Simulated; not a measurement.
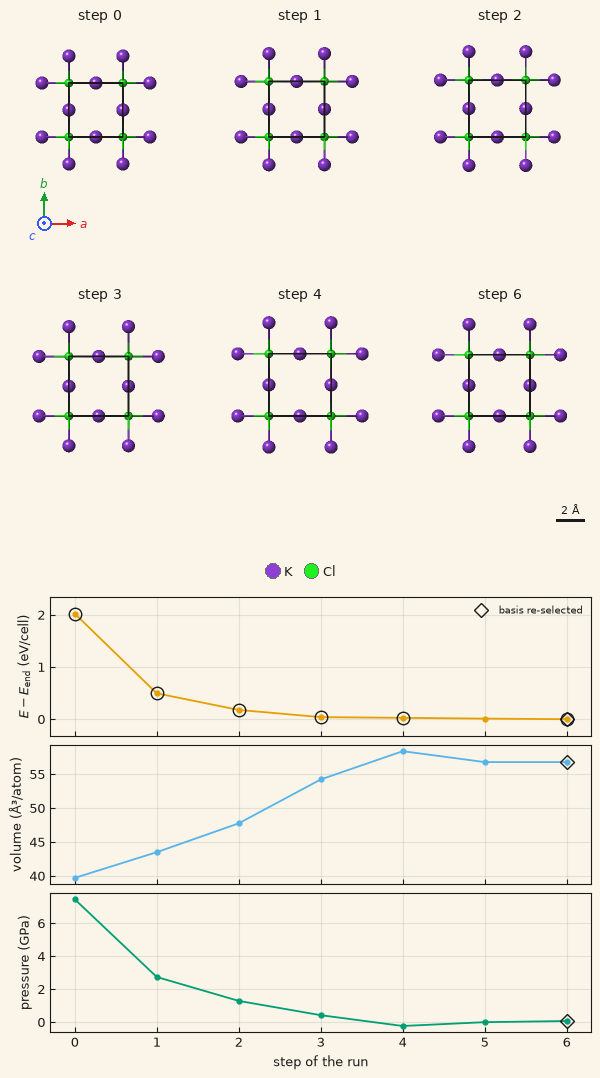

Frames of a relaxation of a crystal of K2Cl (a generated structure, set up in P4_2/mmc) (coarse preliminary run), marked on the history of the run. Style: ball-and-stick. Shown: the cell of the calculation, along the c axis.

Level of theory: DFT PBE, scalar-relativistic, plane waves, PAW. Settings: plane-wave cutoff 420 eV; k-point mesh 4 × 4 × 2; occupations gaussian; smearing width 0.1 eV; no spin polarisation; cell and atoms relaxed; force threshold 0.04 eV/Å; at most 70 steps.

Q: Describe the path.

A: The largest moves relative to the cell, 0.12 Å, are those of K atoms. Cl stays in place. The drawn cell changes as follows: a = b 3.992 → 4.520 Å (+13.2 %), c 14.953 → 16.680 Å (+11.5 %); the volume changes by +43.0 %. Among the contacts that change: Cl–K 2.626 → 3.033 Å. Bond angles that change, for instance: Cl–K–Cl 98.9° → 96.3°, K–Cl–K 98.9° → 96.3°. The space group stays P4_2/mmc (No. 131). After 5 accepted moves (6 points after the start) the energy has fallen by 2.024 eV per cell of the calculation. The largest force component goes from 1.8 to 0.00063 eV/Å. The pressure goes from 7.46 to 0.07 GPa. At 1 point the geometry stayed and the basis and grid were re-selected for the new cell (energy shift of 11.8 meV per cell of the calculation at most each time). The run took 25 s on 1 thread of Intel(R) Xeon(R) 6975P-C (Granite Rapids), on a shared host, peak memory 0.59 GiB. Energy changes below include the shifts from bases selected anew. From step 0 to 1: K atoms move most (0.20 Å), volume +9.6 %, energy −1.527 eV per cell of the calculation. From step 1 to 2: K atoms move most (0.02 Å), volume +9.8 %, energy −0.318 eV per cell of the calculation. From step 2 to 3: K atoms move most (0.10 Å), volume +13.6 %, energy −0.138 eV per cell of the calculation. From step 3 to 4: K atoms move most (0.05 Å), volume +7.7 %, energy −13.5 meV per cell of the calculation. From step 4 to 6: K atoms move most (0.02 Å), volume −2.7 %, energy −26.6 meV per cell of the calculation.

Limits of the set-up: the k-point mesh may be coarse for a cell with partly filled bands.
